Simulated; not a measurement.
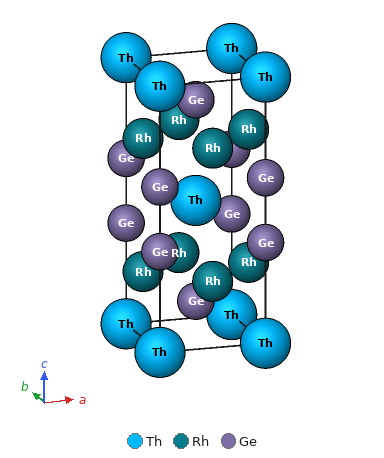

Drawn in the spheres-only manner and seen slightly off an axis. The conventional unit cell is outlined; an atom on or near a face, edge or corner is repeated at each equivalent position.

ThGe2Rh2, ThCr₂Si₂ type, space group I4/mmm (No. 139), a = 4.193 Å, b = 4.193 Å, c = 10.458 Å, α = 90.00°, β = 90.00°, γ = 90.00°. It goes back to a structure type known for this compound. Earlier steps of the study may have refined or changed the cell and positions. It went into a calculation with the program.

This one geometry was computed with an electronic-structure code (DFT, plane waves, PAW) at four levels of theory: r2SCAN, PBE with spin-orbit coupling, LDA and PBEsol.

### Which level gives the highest pressure at this volume, and what does that say about its equilibrium volume?

Highest: PBE with spin-orbit coupling (-0.1 GPa), which points to the largest equilibrium volume. Lowest, with the smallest volume: LDA (-9.2 GPa). Levels within 0.5 GPa of each other can't be told apart.

### How does the band gap change with the level of theory?

All levels give a metal.

### Collect the results in a table.

| level | cutoff (eV) | k-mesh of the run's cell | gap (eV) | pressure (GPa) |
| --- | --- | --- | --- | --- |
| r2SCAN | 500 | 10×10×10 | metal | -2.6 |
| PBE with spin-orbit coupling | 420 | 10×10×10 | metal | -0.1 |
| LDA | 420 | 10×10×10 | metal | -9.2 |
| PBEsol | 420 | 10×10×10 | metal | -5.9 |

Gaps are taken on the k-mesh or band path of each run.

Wall time of the runs with 5 atoms in the input: PBEsol single point, 8.7 s; LDA single point, 8.7 s; r2SCAN single point, 24 s; PBE single point with spin-orbit coupling, 1.9 min. They ran on 4 threads of Arm Neoverse V1. Launch command: `dft run input.yaml --threads 4 --pin off --max-ram 8192MiB --backend cpu --events-out ev --progress --plain --runs-dir out`. The times give a sense of scale, and aren't a controlled comparison. The hosts were shared, and the program was a development build.
